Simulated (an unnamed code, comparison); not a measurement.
System: YRhAl (orthorhombic TiNiSi-type), space group Pnma (No. 62).

Method: density functional and related methods for the ideal system with static nuclei, beside a published experiment (unnamed code).

The measurement: powder XRD, Rietveld fit; arc-melted single-phase polycrystal.

Settings: LDA: 420 eV, k mesh 6×8×6, own relaxed cell; PBE: 420 eV, k mesh 6×8×6, own relaxed cell; PBE+D3(BJ): 420 eV, k mesh 6×8×6, own relaxed cell; PBEsol: 420 eV, k mesh 6×8×6, own relaxed cell; r2SCAN: 500 eV, k mesh 6×8×6, own relaxed cell.

What does the calculation give for the lattice constant b (Pnma, standard setting) by several levels of theory beside the measured value? The cases: LDA; PBE; PBE+D3(BJ); PBEsol; r2SCAN.

The measured value is 4.1786 ± 0.0004 Å. Nearest: PBE+D3(BJ). From nearest to farthest: PBE+D3(BJ) 4.181 (+0.1 %); PBEsol 4.173 (−0.1 %); r2SCAN 4.200 (+0.5 %); LDA 4.135 (−1.0 %); PBE 4.226 (+1.1 %) (values in Å). The measurement lies within the span of the levels: LDA falls short and PBE overshoots, the usual pattern of over- and underbinding.

| source | lattice constant (Å) |
| --- | --- |
| LDA | 4.135 |
| PBE | 4.226 |
| PBE+D3(BJ) | 4.181 |
| PBEsol | 4.173 |
| r2SCAN | 4.200 |
| measured | 4.179 |

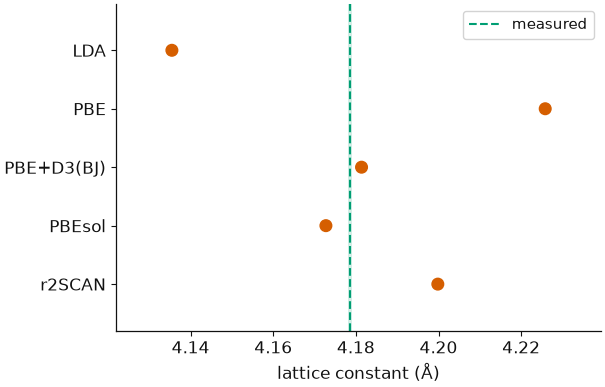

Caveats: about the measurement and the calculation: same axis in the same Pnma setting; measured presumably at room temperature, computed with static nuclei.

Wall time of the runs with 12 atoms in the input, where recorded: PBE single point, 5.4 s; PBE+D3(BJ) cell relaxation, 1.9 min; PBEsol cell relaxation, 2.3 min; LDA cell relaxation, 2.4 min; PBE cell relaxation, 2.6 min; r2SCAN cell relaxation, 4.6 min. They ran on 4 threads of Intel Xeon Platinum 8259CL (Skylake/Cascade Lake). This isn't a like-for-like benchmark. The hosts were shared, so the times are rough. The unnamed code was a development build.
